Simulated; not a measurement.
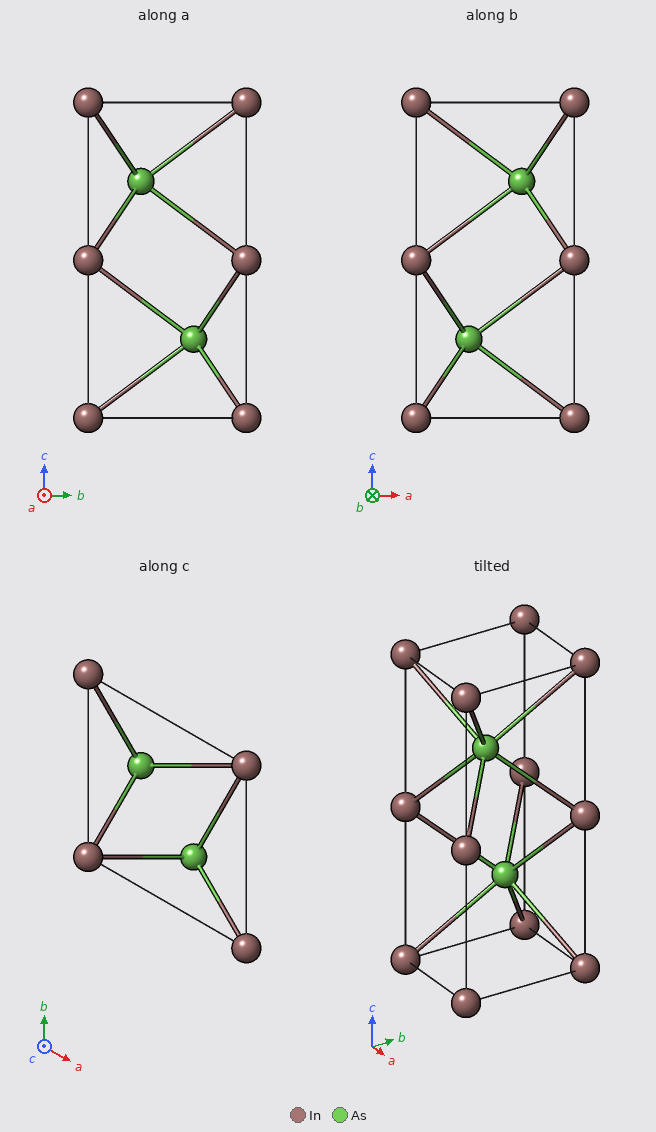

Ball-and-stick representation of a periodic structure, projected along the a axis, along the b axis, along the c axis and slightly off an axis. The conventional unit cell is outlined; an atom on or near a face, edge or corner is repeated at each equivalent position.

Lattice parameters: a = 3.965 Å, b = 3.965 Å, c = 6.849 Å, α = 90.00°, β = 90.00°, γ = 120.00°.

**Write down what is shown as a table of Wyckoff sites.**

Space group P6_3/mmc (No. 194).
```tsv
atom	site	x	y	z
In	2a	0.0000	0.0000	0.0000
As	2c	0.3333	0.6667	0.2500
```

Provenance: a structure type filled with these elements by a generator (whether the compound takes this form wasn't checked). Earlier steps of the study, as a rule a relaxation of our own, may have changed the cell and positions, so they can lie some per cent off the listed ones. It was the input of a calculation with the program.

Run time: the PBE band structure behind this (4 atoms in its input) took 6.4 s on 2 threads of Arm Neoverse V2, with a peak memory of 0.44 GiB. The host was shared with other jobs. The program was a development build.
